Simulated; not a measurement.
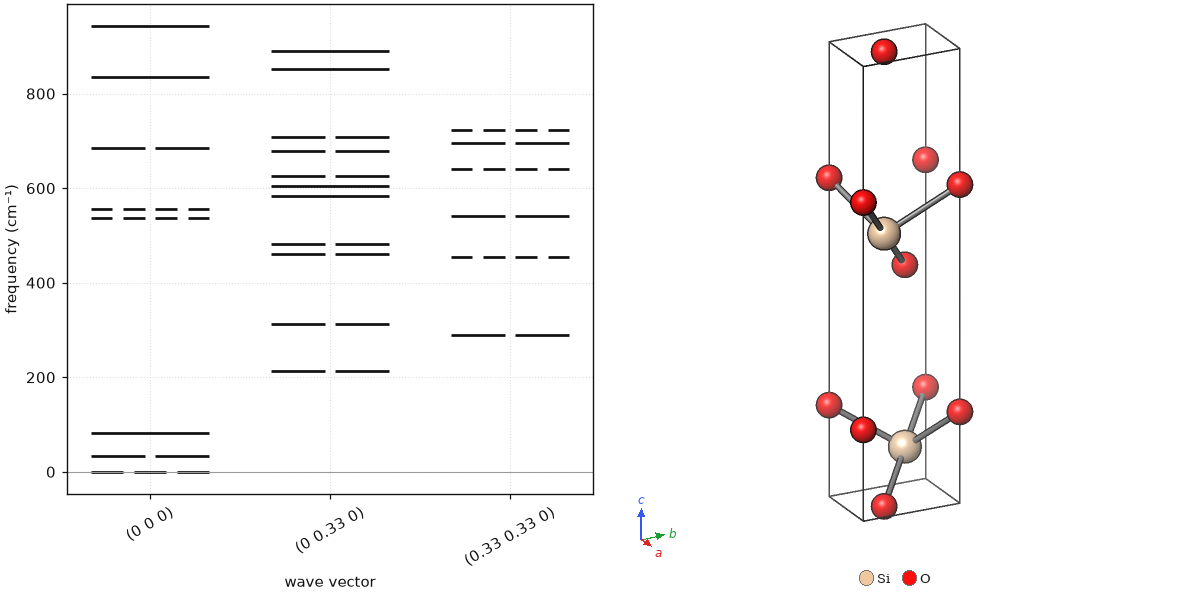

The plot gives the computed phonon frequencies at several wave vectors (in fractions of the reciprocal vectors of the given cell) for SiO₂, space group P6_3mc (No. 186) (cell built by us, not taken from a database). Imaginary frequencies are drawn as negative. The cell is drawn beside the plot.

Structure:
```yaml
crystal:
  lattice:
    - [2.68697, 0.00000, 0.00000]
    - [-1.34348, 2.32698, 0.00000]
    - [0.00000, 0.00000, 9.17149]
  atoms:
    - { symbol: Si, position: [0.33333, 0.66667, 0.10111] }
    - { symbol: Si, position: [0.66667, 0.33333, 0.60111] }
    - { symbol: O, position: [0.00000, 0.00000, 0.20088] }
    - { symbol: O, position: [0.66667, 0.33333, 0.00129] }
    - { symbol: O, position: [0.00000, 0.00000, 0.70088] }
    - { symbol: O, position: [0.33333, 0.66667, 0.50129] }
```

Calculation: harmonic phonon frequencies at the irreducible points of a q mesh with atoms at rest in the given cell, q in fractions of the reciprocal cell vectors, no long-range term at q = 0, imaginary frequencies are negative, the first points where there are many; plane waves with PAW datasets. Level: PBE with D3(BJ), no spin polarisation.

```
      setting            value
  wave cutoff           420 eV
       k mesh          12×12×4
  occupations            fixed
     pressure            0 GPa
phonon method  linear response
       q mesh            3×3×1
```

Is the structure dynamically stable by these modes?

Answer. No frequency is imaginary, so the structure is stable to these displacements at the wave vectors computed.

What is the highest frequency?

Answer. The highest mode among the wave vectors computed lies at 943.0 cm⁻¹, at (0 0 0) (at the zone centre itself the field of polar modes is left out).

The computed values:

```csv
at,frequency (cm⁻¹)
(0 0 0),0.0
(0 0 0),0.0
(0 0 0),0.0
(0 0 0),34.3
(0 0 0),34.3
(0 0 0),82.6
(0 0 0),537.0
(0 0 0),537.0
(0 0 0),538.5
(0 0 0),538.5
(0 0 0),555.8
(0 0 0),555.8
(0 0 0),556.9
(0 0 0),556.9
(0 0 0),685.9
(0 0 0),693.3
(0 0 0),835.8
(0 0 0),943.0
(0 0.33 0),214.0
(0 0.33 0),221.6
(0 0.33 0),312.9
(0 0.33 0),315.7
(0 0.33 0),461.7
(0 0.33 0),466.3
(0 0.33 0),480.9
(0 0.33 0),483.6
(0 0.33 0),583.2
(0 0.33 0),605.1
(0 0.33 0),625.0
(0 0.33 0),626.6
(0 0.33 0),678.2
(0 0.33 0),684.4
(0 0.33 0),707.7
(0 0.33 0),718.1
(0 0.33 0),851.8
(0 0.33 0),890.2
(0.33 0.33 0),289.9
(0.33 0.33 0),289.9
(0.33 0.33 0),454.8
(0.33 0.33 0),459.6
(0.33 0.33 0),459.6
(0.33 0.33 0),464.0
(0.33 0.33 0),541.6
(0.33 0.33 0),541.6
(0.33 0.33 0),640.8
(0.33 0.33 0),644.5
(0.33 0.33 0),644.5
(0.33 0.33 0),648.9
(0.33 0.33 0),694.7
(0.33 0.33 0),694.7
(0.33 0.33 0),723.8
(0.33 0.33 0),726.7
(0.33 0.33 0),726.7
(0.33 0.33 0),729.7
```

Cost: the PBE+D3(BJ) phonon run behind this took 9.4 min (wall time) on one thread of Intel Xeon Platinum 8488C (Sapphire Rapids), with a peak memory of 1.2 GiB. Launch command: `dft run input.yaml --threads 1 --pin off --max-ram 2560MiB --backend cpu --events-out ev --progress --plain --runs-dir out`. The host was shared with other jobs. The program was a development build.
